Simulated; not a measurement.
GaP: band-structure calculation

System: GaP (P6₃mc, 4 atoms in the cell).
Method: DFT, r2SCAN, plane waves, PAW, no spin polarisation.

The structure was built on a prototype by a generator. The geometry comes from this level: r2SCAN (a point of a series of strains). It belongs to a series of runs on one base structure; here: hydrostatic strain +1.0%.

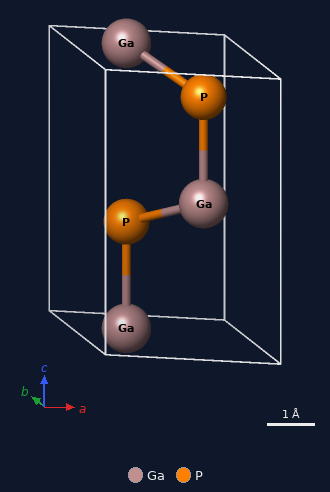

**Figure 1.** The input geometry (ball-and-stick view of the cell of the calculation, seen slightly off an axis).

Results in brief:

```json
{"quantity": "outcome", "value": "converged"}
{"quantity": "space group (tolerance 0.01 Å)", "value": "P6₃mc (186)"}
{"quantity": "electrons treated", "value": "36"}
{"quantity": "free energy", "value": "−9100.9107 eV"}
{"quantity": "Fermi energy", "value": "6.619 eV"}
{"quantity": "gap on the k-point mesh", "value": "1.66 eV"}
{"quantity": "pressure", "value": "−2.45 GPa"}
{"quantity": "largest force (length of the vector)", "value": "0.004 eV/Å"}
{"quantity": "hardware", "value": "4 threads of Intel Xeon @ 2.70GHz, 189 GiB of memory available, shared host"}
{"quantity": "wall time", "value": "9.4 s (CPU time 33 s)"}
{"quantity": "peak memory", "value": "0.58 GiB"}
```

Input:
```yaml
crystal:
  lattice:
    - [3.880535321, 0.0, 0.0]
    - [-1.9402676605, 3.3606421683, 0.0]
    - [0.0, 0.0, 6.4003569598]
  atoms:
    - { symbol: Ga, position: [0.3333333333, 0.6666666667, 0.0005431822] }
    - { symbol: Ga, position: [0.6666666667, 0.3333333333, 0.5005431822] }
    - { symbol: P, position: [0.3333333333, 0.6666666667, 0.3744568178] }
    - { symbol: P, position: [0.6666666667, 0.3333333333, 0.8744568178] }
kpoints:
  mp_grid: { grid: [12, 12, 4] }
  band_path:
    path:
      - [0.0, 0.0, 0.0]
      - [0.5, 0.0, 0.0]
      - [0.3333333333, 0.3333333333, 0.0]
      - [0.0, 0.0, 0.5]
      - [0.5, 0.0, 0.5]
      - [0.3333333333, 0.3333333333, 0.5]
    npoints: 1
hamiltonian:
  xc: r2scan
scf:
  occupations: { method: fixed }
  n_extra_bands: 5
output:
  forces: true
  stress: true
  eigenvalues: true
  write_density: true
  write_potential: true
  elf: true
  volumetric_format: npy
```

Command:
```bash
dft run input.yaml --threads 4 --pin off --max-ram 4608MiB --backend cpu --events-out ev --progress --plain --runs-dir out
```

The program's output:
```
scf.n_extra_bands = 5 over 18 filled bands (N_el = 36.0): the run solves 23 bands
Engine: dft, x86_64-unknown-linux-gnu
Pseudopotentials: kind: paw
Pseudopotential: Ga, paw, valence charge 13, recommended cutoff 500 eV (meta_gga), Ga.paw
Pseudopotential: P, paw, valence charge 5, recommended cutoff 500 eV (meta_gga), P.paw
Functional definition: r2SCAN
  parameter k0 = 0.174
  parameter k1 = 0.065
  parameter a1 = 4.9479
  exchange = r2scan_x(k0 = k0, k1 = k1, a1 = a1)
  correlation = r2scan_c
Crystal: 4 atoms, lattice volume = 83.468 Å³
Basis set: ecut = 500 eV, 2105 PW (Γ), exchange–correlation on 120×120×192 points (64 copies of the dense FFT grid, shifted against one another)
Bands: 23, of which v1, the nominal top of the filled ones, is band 18 counted from 1 (17 counted from 0)
Symmetry: 12 space group operations
Space group: P63mc (ITA 186), of the structure as read, at distance tolerance 4.4e-5 Å
k-points: 57 of 576 (time reversal used)
Non-local potential: Ga, projectors of the file, l = 0: 2, l = 1: 2, l = 2: 3, l = 3: 1
Non-local potential: P, projectors of the file, l = 0: 2, l = 1: 2, l = 2: 2
PAW form: soft (Blöchl's): semilocal exchange-correlation on the pseudo side does not see the compensation charge
PAW frozen core: Ga, regenerated for the run's functional (the file was generated under x = pbe(κ = 0.804, μ = 0.2195149727645171), c = pbe(β = 0.06672455060314922))
PAW frozen core: P, regenerated for the run's functional (the file was generated under x = pbe(κ = 0.804, μ = 0.2195149727645171), c = pbe(β = 0.06672455060314922))
PAW one-centre angular grid: Ga, 590 points (default); XC on 160 Gauss nodes
PAW one-centre angular grid: P, 302 points (default); XC on 160 Gauss nodes
Initial density: superposition of atomic densities (neutral atoms: chi_scale 0, normalization atom), corrected by the library's trained network
Initial wavefunctions: pseudopotential atomic-orbital guess
Functional: x = r2scan, c = r2scan; τ floored in thin density (d = 2e-4 eV/Å³)
SCF iter   1: F=—  HF=-9100.896571 eV  |F-HF|=—  |Δ(HF+E_count)|=         —  Δρ=8.79e-3  dr2=3.81e-2  dr2_τ=1.30e-2  ethr=1.77e-3  ⟨swp⟩=5.1  Hψ=5431  notcnv=0  defer=168
preconditioner: auto → Resta (q_TF=auto, 2.371 Å⁻¹)  ε∞=3.6  [insulator: Δε(μ)=1.578 eV  Ē_g=15.018 eV  n_scr=22 (ndim 8)  ℏωp=24.4 eV  f_vac=0.026  ε∞_Penn≈3.6]
SCF iter   2: F=—  HF=-9100.911689 eV  |F-HF|=—  |Δ(HF+E_count)|=   1.51e-2  Δρ=2.14e-3  dr2=2.29e-3  dr2_τ=1.86e-4  ethr=1.06e-4  ⟨swp⟩=2.6  Hψ=2958  notcnv=0  defer=169
SCF iter   3: F=—  HF=-9100.910584 eV  |F-HF|=—  |Δ(HF+E_count)|=   1.10e-3  Δρ=1.96e-3  dr2=1.37e-3  dr2_τ=2.30e-5  ethr=6.36e-6  ⟨swp⟩=2.4  Hψ=2420  notcnv=0  defer=169
SCF iter   4: F=—  HF=-9100.910716 eV  |F-HF|=—  |Δ(HF+E_count)|=   1.33e-4  Δρ=3.06e-4  dr2=4.89e-5  dr2_τ=1.64e-6  ethr=3.80e-6  ⟨swp⟩=2.0  Hψ=1376  notcnv=0  defer=169
SCF iter   5: F=—  HF=-9100.910734 eV  |F-HF|=—  |Δ(HF+E_count)|=   1.72e-5  Δρ=5.74e-5  dr2=2.57e-6  dr2_τ=2.19e-7  ethr=1.36e-7  ⟨swp⟩=2.0  Hψ=1622  notcnv=0  defer=157
SCF iter   6: F=-9100.910736 eV  HF=-9100.910736 eV  |F-HF|=1.38e-9  |Δ(HF+E_count)|=   2.44e-6  Δρ=7.10e-6  dr2=6.86e-8  dr2_τ=1.97e-9  ethr=2.78e-10  ⟨swp⟩=15.9  Hψ=12765  notcnv=0
SCF 1 converged in 6 iterations: F = -9100.910736 eV  dr2 = 6.86e-8
  greatest PAW one-centre occupation: 0.993 electrons in one spin orbital (limit 2), on the Ga atom at site 1 (counted from 0), in its partial waves of l = 2
NSCF: frozen V_eff on 6 k-points
SCF converged after 6 iterations
Free energy (F): -9100.910736 eV
Harris-Foulkes:  -9100.910736 eV  (|F-HF|=1.38e-9)
Internal energy: -9100.910736 eV  (E = F + TS)
E sigma→0 (E₀):  -9100.910736 eV
Fermi energy:    6.618599 eV
--- Per-component energies (eV) ---
  E_band       = -146.497741
  E_kinetic    = 369.065130
  E_local      = -4450.988657  (includes V_loc(G=0)·N_el)
  E_nonlocal   = 921.015272
  E_hartree    = 2058.881514
  E_xc         = -240.937789
  E_vxc        = -248.203643  (∫ρ·V_xc dr)
  E_paw        = -5160.218505  (= ΣΔE_a)
  E_vpaw       = -867.129252  (= ΣTr[D̂ρ^β])
  E_aug_tail   = -0.000088  (compensation charges beyond the density's cutoff)
  E_vtau       = 11.968950  (kinetic-family band-sum trace: ∫τ·v_τ [+ j·A + Jᵃ·Aᵃ] dr)
  E_ewald      = -2596.239789
  E_core_change = -1.487824  (= ΣΔE_core)
  E_smearing   = -0.000000  (= −TS)
  E_closure    = -0.000000  (closes the sum)
  Σ components = -9100.910736   (vs F -9100.910736, Δ=0.00e0)
--- Forces (eV/Å), atoms counted from 1 ---
  atom   1  Ga     0.00000000    -0.00000000    -0.00362809
  atom   2  Ga     0.00000000     0.00000000    -0.00362809
  atom   3  P     -0.00000000    -0.00000000     0.00357619
  atom   4  P     -0.00000000     0.00000000     0.00357619
  max |Σ_I F_I| component: 1.04e-4 eV/Å
--- Stress (GPa, compression-positive) ---
       -2.421948      -0.000000      -0.000000
       -0.000000      -2.421948       0.000000
       -0.000000       0.000000      -2.497695
  P = ⅓ Tr σ = -2.4472 GPa (-24.472 kbar)
--- Band table (eV; the first three rows and the last of 57) ---
  k-point 0: bands = ["-8.5110", "-8.4281", "-8.4238", "-8.4238", "-8.4092", "-8.4092", "-8.3348", "-8.3348", "-8.3161", "-8.3161", "-6.2843", "-4.2428", "-0.1688", "5.3715", "5.3715", "6.4352", "6.6186", "6.6186", "8.2750", "8.7275", "10.5591", "10.5591", "10.9365"]
  k-point 1: bands = ["-8.4998", "-8.4414", "-8.4221", "-8.4221", "-8.4118", "-8.4118", "-8.3317", "-8.3317", "-8.3185", "-8.3185", "-6.0820", "-4.7176", "0.6835", "4.8260", "5.5197", "5.5197", "6.3889", "6.3889", "8.4786", "9.5934", "10.7765", "10.7765", "11.1703"]
  k-point 2: bands = ["-8.4716", "-8.4716", "-8.4173", "-8.4173", "-8.4173", "-8.4173", "-8.3247", "-8.3247", "-8.3247", "-8.3247", "-5.5092", "-5.5092", "2.5733", "2.5733", "5.9159", "5.9159", "5.9159", "5.9159", "9.0525", "9.0525", "11.3454", "11.3454", "11.3454"]
  k-point 56: bands = ["-8.5241", "-8.5241", "-8.3889", "-8.3889", "-8.3854", "-8.3854", "-8.3288", "-8.3288", "-8.3275", "-8.3275", "-3.5082", "-3.5082", "-0.1265", "-0.1265", "2.6752", "2.6752", "4.8573", "4.8573", "9.3934", "9.3934", "11.7600", "11.7600", "13.3510"]
```

File rho_z.tsv:
```
# z_ang	rho[e/angstrom^3]
# format = dft-planar-average/11
# lattice	3.880535321	0.000000000	0.000000000
# lattice	-1.940267661	3.360642168	0.000000000
# lattice	0.000000000	0.000000000	6.400356960
# sites	4
# site	31	0.000000000	2.240428112	0.003476560
# site	31	1.940267661	1.120214056	3.203655040
# site	15	0.000000000	2.240428112	2.396657300
# site	15	1.940267661	1.120214056	5.596835780
0.000000	1.480298e0
0.133341	1.249772e0
0.266682	8.028786e-1
0.400022	4.423068e-1
0.533363	2.517864e-1
0.666704	1.668938e-1
0.800045	1.275306e-1
0.933385	1.092201e-1
1.066726	1.035840e-1
1.200067	1.070315e-1
1.333408	1.179946e-1
1.466748	1.360093e-1
1.600089	1.597073e-1
1.733430	1.858162e-1
1.866771	2.099332e-1
2.000112	2.304457e-1
2.133452	2.507669e-1
2.266793	2.769931e-1
2.400134	3.131593e-1
2.533475	3.628358e-1
2.666815	4.428028e-1
2.800156	6.055132e-1
2.933497	9.152169e-1
3.066838	1.302821e0
3.200178	1.480298e0
3.333519	1.249772e0
3.466860	8.028786e-1
3.600201	4.423068e-1
3.733542	2.517864e-1
3.866882	1.668938e-1
4.000223	1.275306e-1
4.133564	1.092201e-1
4.266905	1.035840e-1
4.400245	1.070315e-1
4.533586	1.179946e-1
4.666927	1.360093e-1
4.800268	1.597073e-1
4.933608	1.858162e-1
5.066949	2.099332e-1
5.200290	2.304457e-1
5.333631	2.507669e-1
5.466972	2.769931e-1
5.600312	3.131593e-1
5.733653	3.628358e-1
5.866994	4.428028e-1
6.000335	6.055132e-1
6.133675	9.152169e-1
6.267016	1.302821e0
```

File v_z.tsv:
```
# z_ang	v_es[eV]	v_tot[eV]
# format = dft-planar-average/11
# xc	r2scan
# density_cutoff_ev	2000
# datasets	Ga=:simpson_from_first_knot:soft:shift=0	P=:simpson_from_first_knot:soft:shift=0
# lattice	3.880535321	0.000000000	0.000000000
# lattice	-1.940267661	3.360642168	0.000000000
# lattice	0.000000000	0.000000000	6.400356960
# sites	4
# site	31	0.000000000	2.240428112	0.003476560
# site	31	1.940267661	1.120214056	3.203655040
# site	15	0.000000000	2.240428112	2.396657300
# site	15	1.940267661	1.120214056	5.596835780
0.000000	1.352156e0	-1.038663e1
0.133341	2.280458e0	-8.858811e0
0.266682	3.099504e0	-7.365433e0
0.400022	3.972647e0	-5.675971e0
0.533363	4.968558e0	-3.763396e0
0.666704	6.121174e0	-1.780045e0
0.800045	7.344973e0	-9.558150e-2
0.933385	8.399105e0	1.149557e0
1.066726	9.056569e0	1.792939e0
1.200067	9.326145e0	2.116452e0
1.333408	9.248910e0	1.803452e0
1.466748	8.799187e0	1.010721e0
1.600089	7.861426e0	-3.246492e-1
1.733430	6.308024e0	-2.457338e0
1.866771	4.274122e0	-5.003035e0
2.000112	2.109573e0	-7.771998e0
2.133452	1.654408e-1	-1.032346e1
2.266793	-1.424286e0	-1.250975e1
2.400134	-2.651687e0	-1.426954e1
2.533475	-3.344934e0	-1.538119e1
2.666815	-3.308720e0	-1.552887e1
2.800156	-2.543833e0	-1.490228e1
2.933497	-1.273001e0	-1.363258e1
3.066838	1.377459e-1	-1.203338e1
3.200178	1.352156e0	-1.038663e1
3.333519	2.280458e0	-8.858811e0
3.466860	3.099504e0	-7.365433e0
3.600201	3.972647e0	-5.675971e0
3.733542	4.968558e0	-3.763396e0
3.866882	6.121174e0	-1.780045e0
4.000223	7.344973e0	-9.558150e-2
4.133564	8.399105e0	1.149557e0
4.266905	9.056569e0	1.792939e0
4.400245	9.326145e0	2.116452e0
4.533586	9.248910e0	1.803452e0
4.666927	8.799187e0	1.010721e0
4.800268	7.861426e0	-3.246492e-1
4.933608	6.308024e0	-2.457338e0
5.066949	4.274122e0	-5.003035e0
5.200290	2.109573e0	-7.771998e0
5.333631	1.654408e-1	-1.032346e1
5.466972	-1.424286e0	-1.250975e1
5.600312	-2.651687e0	-1.426954e1
5.733653	-3.344934e0	-1.538119e1
5.866994	-3.308720e0	-1.552887e1
6.000335	-2.543833e0	-1.490228e1
6.133675	-1.273001e0	-1.363258e1
6.267016	1.377459e-1	-1.203338e1
```

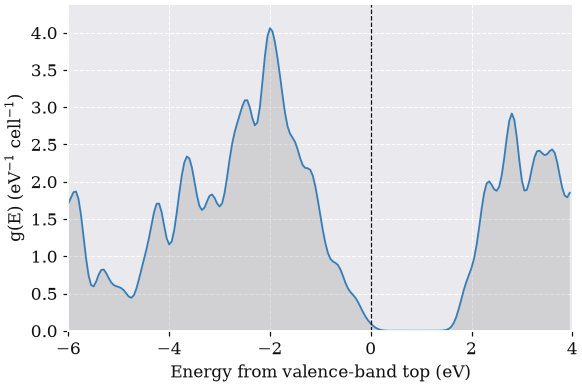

**Figure 2.** Density of states (the curve is built from the levels of the k mesh with Gaussians 0.3 eV wide, which also blur the band edges), with energies from the valence-band top. There is a gap of 1.66 eV on the k-point mesh. Small ripples come from the finite k-point mesh.

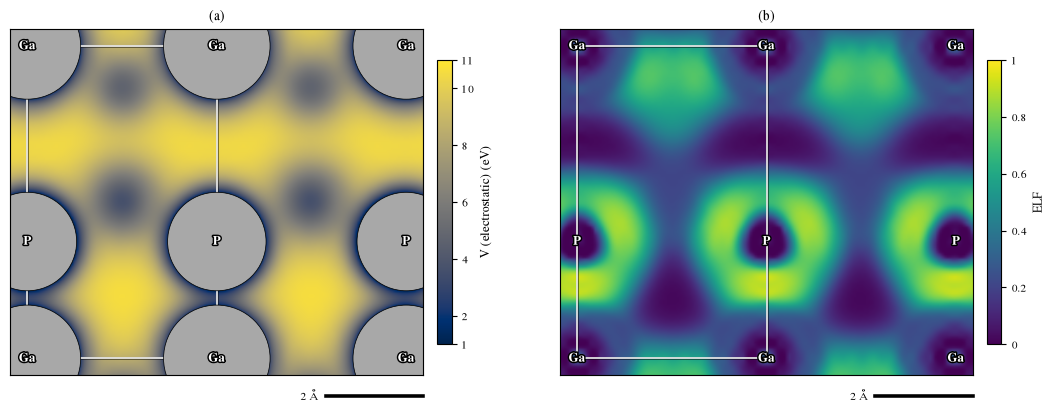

**Figure 3.** (a) electrostatic potential energy of an electron; (b) electron localisation function on the (100) plane of the conventional cell. Grey discs, where drawn, cover atomic cores. Atoms in the plane: Ga and P. Ga–P (2.39 Å): the ELF is about 0.80 at the midpoint. Outside the cores the potential energy rises away from the atoms and is highest about 2.2 Å from the nearest atoms; outside the discs it spans about 9 eV, and its zero is arbitrary. In a PAW calculation such maps are meaningful between the atoms, not at the nuclei.
